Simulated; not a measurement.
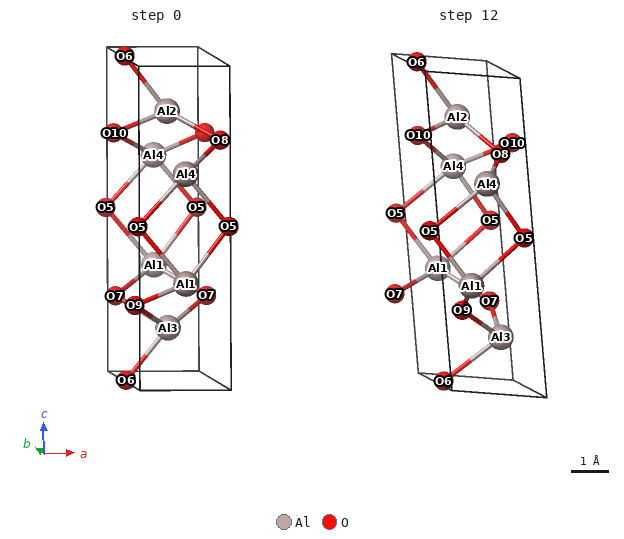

The structure of solid Al$_{2}$O$_{3}$ (a generated structure, set up in P1) (coarse preliminary run) before (left) and after (right) a relaxation, at one scale.

The picture is a ball-and-stick view of the cell of the calculation, seen slightly off an axis.

These are results of DFT PBE, scalar-relativistic, plane waves, PAW, not measurements.

Input
```yaml
crystal:
  lattice:
    - [-0.0009172453, -0.0200168867, 2.5506073165]
    - [5.0845753073, 0.0588234763, -0.0018344728]
    - [0.1018852497, 8.9658165275, -0.0693398545]
  atoms:
    - { symbol: Al, position: [0.5082495447, 0.9958129114, 0.3284983312] }
    - { symbol: Al, position: [0.4812125383, 0.4889561456, 0.8323935961] }
    - { symbol: Al, position: [0.4897119904, 0.5111384704, 0.1629329927] }
    - { symbol: Al, position: [0.5106889622, 0.0030162575, 0.666643602] }
    - { symbol: O, position: [-0.0126015572, 1.0077892873, 0.5048279331] }
    - { symbol: O, position: [0.0230976893, 0.4943079443, 0.0024034903] }
    - { symbol: O, position: [-0.0023356674, 0.7491357035, 0.2479373932] }
    - { symbol: O, position: [-0.0169024222, 0.2588997393, 0.7560834412] }
    - { symbol: O, position: [0.0317539572, 0.2352914081, 0.2484015389] }
    - { symbol: O, position: [-0.0128750353, 0.7556521325, 0.7498776812] }
basis:
  ecutwfc: 420
kpoints:
  mp_grid: { grid: [6, 4, 2] }
hamiltonian:
  xc: pbe
scf:
  occupations: { method: gaussian, width: 0.1 }
  lower_state_search: "off"
output:
  forces: true
  stress: true
  eigenvalues: true
relax:
  adjacent_minimum: "off"
  f_tol: 0.025
  max_steps: 60
  cell: { stress_tol: 0.25 }
```

Command:
```bash
dft run input.yaml --threads 1 --pin off --max-ram 2048MiB --backend cpu --events-out ev --progress --plain --runs-dir out
```

**Describe what moved and what it gained.**

The run was cut off at its time limit before the relaxation converged, so the last structure is only a point on the way. The largest moves relative to the cell, 0.72 Å, are those of Al3 and O7. Al3 goes along [3 −1 0]. Largest moves by element: Al 0.72 Å, O 0.72 Å. The drawn cell changes as follows: a 2.551 → 2.659 Å (+4.2 %), b 5.085 → 5.053 Å (−0.6 %), c 8.967 → 8.879 Å (−1.0 %), α 88.7° → 89.6°, β 90.9° → 100.0°, γ 90.0° → 91.1°; the volume changes by +1.0 %. Among the contacts that change: Al3–O7 1.922 → 3.308 Å, Al1–O9 1.941 → 3.252 Å, Al4–O8 2.057 → 2.681 Å, Al2–O10 2.008 → 2.452 Å. Bond angles that change, for instance: Al1–O7–Al3 178.3° → 128.0°, Al1–O9–Al3 178.5° → 129.1°, Al1–O7–Al3 97.6° → 134.9°. The space group stays P1 (No. 1). The energy falls by 168 meV per atom in 11 accepted moves (12 points after the start). The largest force component goes from 1.1 to 1.1 eV/Å. The pressure goes from −4.45 to 1.44 GPa. The line search rejected the trial step at point 9 of the run, counted from 0. The run took 2.2 min on 1 thread of Arm Neoverse V2 (shared host), peak memory 0.35 GiB.
